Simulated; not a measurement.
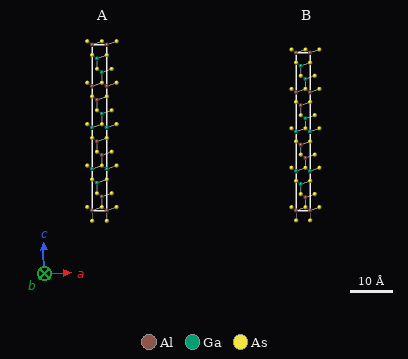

Two geometries of a crystal of AlGaAs2 (a generated structure, set up in R3m), drawn at one scale. One is the start of a relaxation, the other its converged end. The picture is a ball-and-stick view of the conventional cell (3 times the calculation's cell), seen along the b axis. Lengths and directions refer to the drawn axes.

Theory: DFT, PBE, plane waves, PAW. Settings: plane-wave cutoff 420 eV; k-point mesh 8 × 8 × 8; occupations fermi dirac; smearing width 0.02 eV; no spin polarisation; cell and atoms relaxed; force threshold 0.005 eV/Å.

Which of the two is the end point?

Structure A is the relaxed one. After 4 accepted moves (6 points after the start) the energy has fallen by 0.967 eV per cell of the calculation. The largest force component goes from 0.086 to 0.00092 eV/Å. The pressure goes from 13.47 to 0.00 GPa. The SCF was repeated twice at an unchanged geometry on a basis and grid sized afresh for the cell, which shifted the energy by 9.5 meV per cell of the calculation at most. An As atom moves most relative to the cell: 0.011 Å along −c. By element the largest moves are As 0.011 Å, Al 0.005 Å, Ga 0.003 Å. The volume changes by +16.2 %, with a = b 3.858 → 4.057 Å (+5.2 %), c 37.803 → 39.733 Å (+5.1 %). Near-neighbour distances that change, for instance: As–Ga 2.363 → 2.485 Å, Al–As 2.363 → 2.481 Å. The space group stays R3m (No. 160).

The PBE relaxation behind this (8 atoms in its input) took 81 s of wall time on 4 threads of Arm Neoverse V2, with a peak memory of 0.85 GiB. Launch command: `dft run input.yaml --threads 4 --pin off --max-ram 6451MiB --backend cpu --events-out ev --progress --plain --runs-dir out`. The host was shared, so the time is rough. The program was a development build.
